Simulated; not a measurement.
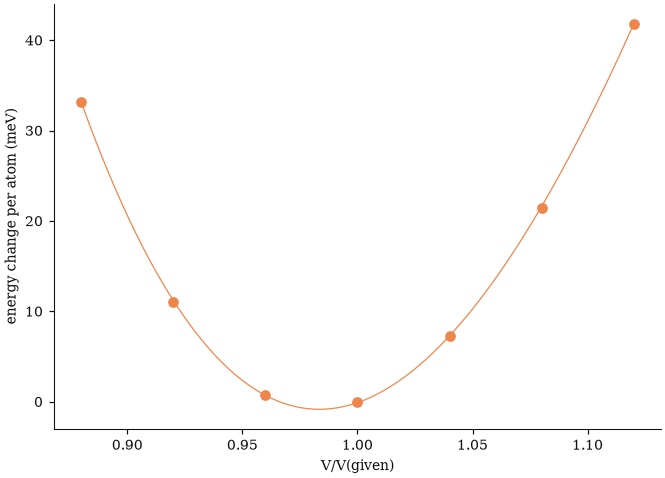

Plotted: energy change per atom against V/V(given) for La, space group Fm-3m (No. 225).

Structure:
```cif
data_structure
_symmetry_space_group_name_H-M 'P 1'
_symmetry_Int_Tables_number 1
_cell_length_a 3.7542
_cell_length_b 3.7542
_cell_length_c 3.7542
_cell_angle_alpha 60.000
_cell_angle_beta 60.000
_cell_angle_gamma 60.000
_cell_volume 37.42
loop_
_atom_site_label
_atom_site_type_symbol
_atom_site_fract_x
_atom_site_fract_y
_atom_site_fract_z
_atom_site_occupancy
La1 La 0.00000 0.00000 0.00000 1
```

How it was computed, with an electronic-structure code: plane-wave DFT, scalar-relativistic PAW made under PBE with cores redone for the functional, no dispersion; the given relaxed cell is scaled uniformly, energy at zero smearing counts from the unscaled cell, pressure at the given Fermi-Dirac smearing is positive in compression. Level: r2SCAN, no spin polarisation.

```json
{"setting": "wave cutoff", "value": "500 eV"}
{"setting": "smearing width", "value": "0.1 eV"}
{"setting": "k mesh", "value": "12×12×12"}
```

V(given) is 37.42 Å³/atom.

From this curve and the settings, what does the calculation give for the pressure at the same points?

The pressure falls from 3.12 GPa at V/V(given) 0.88 to −2.42 GPa at 1.12, and changes sign near 0.99.

| V/V(given) | pressure (GPa) |
| --- | --- |
| 0.88 | 3.12 |
| 0.92 | 1.78 |
| 0.96 | 0.68 |
| 1.00 | −0.26 |
| 1.04 | −1.07 |
| 1.08 | −1.78 |
| 1.12 | −2.42 |

Time and hardware: 7 timed runs behind this (r2SCAN equation of state) took 5.3 to 8.7 s of wall time each (median 6.8 s), on one thread of Intel Xeon Platinum 8259CL (Skylake/Cascade Lake). Launch command: `dft run input.yaml --threads 1 --pin off --max-ram 3584MiB --backend cpu --events-out ev --progress --plain --runs-dir out`. The hosts were shared, and the program was a development build.
